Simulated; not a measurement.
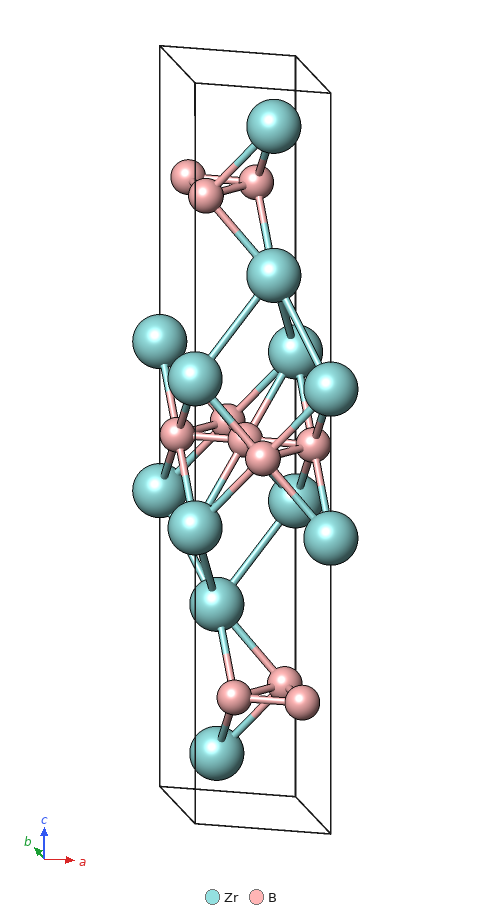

Figure: ball-and-stick view slightly off an axis. The wireframe shows the conventional unit cell. Cell: a = 3.45 Å, b = 3.45 Å, c = 18.88 Å, α = 90.00°, β = 90.00°, γ = 120.00°.

It goes back to a random cell made by a generator, so it need not be a real form of the compound. Earlier steps of the study, as a rule a relaxation of our own, may have changed the cell and positions, so they can lie some per cent off the listed ones. The program was used for an electronic-structure calculation on it.

### What can be read from this drawing?

The stoichiometry is Zr2B3. The symmetry is that of R-3m (No. 166), on a rhombohedral (trigonal R) lattice. Counting shared atoms by their share gives 6 Zr, 9 B, or 15 atoms. By contacts within bonding range, the coordination numbers are Zr 9 and B 8. Some metal-metal contacts may not be counted.

Theory: DFT PBE, scalar-relativistic, plane waves, PAW. Numerical settings: plane waves up to 420 eV, k-points about 0.18 Å⁻¹ apart, Gaussian smearing of 0.1 eV, no spin polarisation.

### Classify it as metallic or gapped, with the value.

No gap: in this calculation bands cross the Fermi level.

### What charge does Bader's analysis assign to each element?

Zr +0.68 e; B -0.45 e.

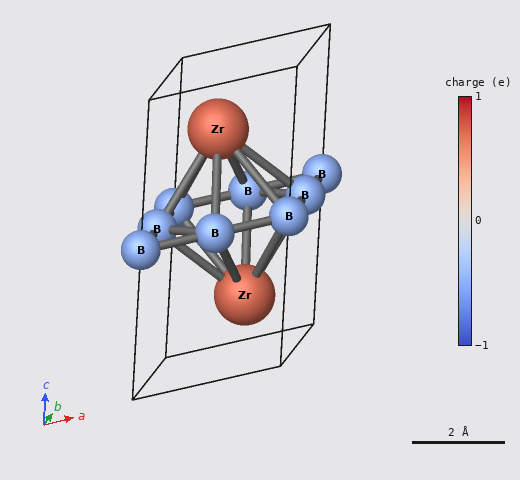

The atoms coloured by those charges. The run's cell of 5 atoms is drawn in a reduced setting, so axes and origin can differ from the first picture.

### Is the structure relaxed at this level of theory?

Yes. All forces vanish to within 0.01 eV/Å. The pressure is 0.0 GPa, close to zero.

Run time: the PBE single point behind this (5 atoms in its input) took 80 s on one thread of Intel Xeon at 2.7 GHz, with a peak memory of 0.67 GiB. The command was `dft run input.yaml --threads 1 --pin off --max-ram 2560MiB --backend cpu --events-out ev --progress --plain --runs-dir out`. The host was shared, and the program was a development build.
